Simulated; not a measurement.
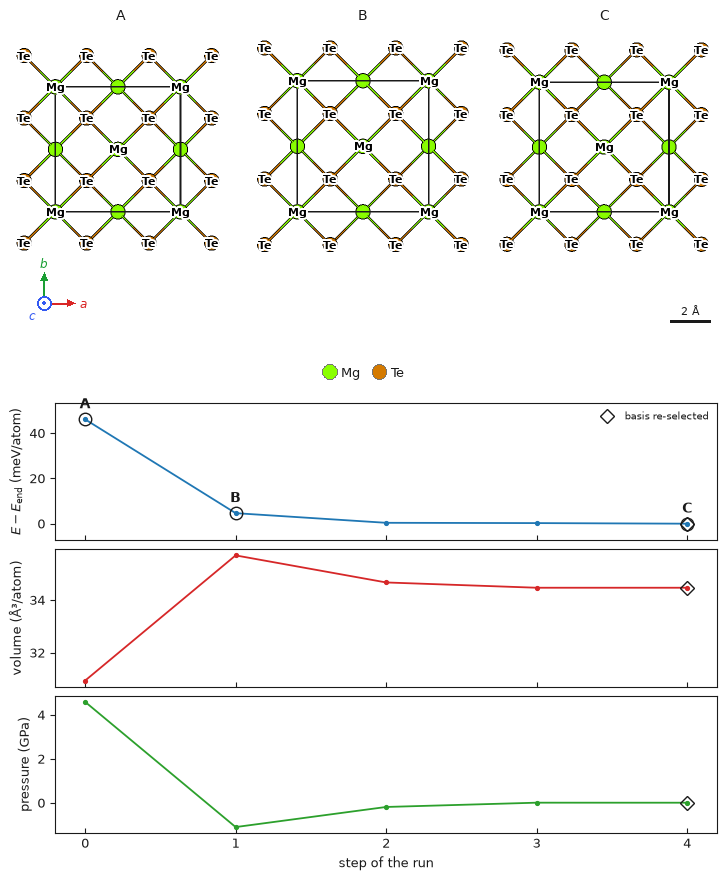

Frames of a relaxation of crystalline MgTe (built on the zincblende type), marked on the history of the run. A ball-and-stick model of the conventional cell (4 times the calculation's cell), seen along the c axis. Lengths and directions refer to the drawn axes.

Method: DFT, PBE, plane waves, PAW.

The input:
```yaml
crystal:
  lattice:
    - [0.0, 3.1395152938, 3.1395152938]
    - [3.1395152938, 0.0, 3.1395152938]
    - [3.1395152938, 3.1395152938, 0.0]
  atoms:
    - { symbol: Mg, position: [0.0, 0.0, 0.0] }
    - { symbol: Te, position: [0.25, 0.25, 0.25] }
kpoints:
  mp_grid: { grid: [6, 6, 6] }
hamiltonian:
  xc: pbe
scf:
  occupations: { method: fermi_dirac, width: 0.02 }
relax:
  f_tol: 0.005
  cell: {}
output:
  write_density: true
  write_potential: true
  elf: true
  volumetric_format: npy
```

Run as
```bash
dft run input.yaml --threads 2 --pin off --max-ram 2211MiB --backend cpu --events-out ev --progress --plain --runs-dir out
```

**Describe the path.**

The energy falls by 46.1 meV per atom in 3 accepted moves (4 points after the start). All forces vanish by symmetry, so only the cell relaxes. Pressure: 4.59 GPa at the start and 0.01 GPa at the end. The SCF was repeated once at an unchanged geometry on a basis and grid sized afresh for the cell, which shifted the energy by 0.3 meV per atom at most. The atoms keep their places relative to the cell (all moves are under 0.005 Å). The volume changes by +11.4 %, with a = b = c 6.279 → 6.509 Å (+3.7 %). Among the contacts that change: Mg1–Te2 2.719 → 2.818 Å. The space group stays F-43m (No. 216). Cost: 4.1 s on 2 threads of Arm Neoverse V2, on a shared host, peak memory 0.33 GiB. Energy changes below include the shifts from bases selected anew. From step 0 to 1: volume +15.3 %, energy −41.5 meV per atom. From step 1 to 4: volume −3.4 %, energy −4.7 meV per atom.

```csv
step,"E − E(0), meV/atom","pressure, GPa","volume, Å³/atom",note
0,0.00,4.59,30.945,
1,-41.46,-1.10,35.695,
2,-45.73,-0.18,34.668,
3,-45.85,0.01,34.468,
4,-46.11,0.01,34.468,"same geometry, new basis"
```
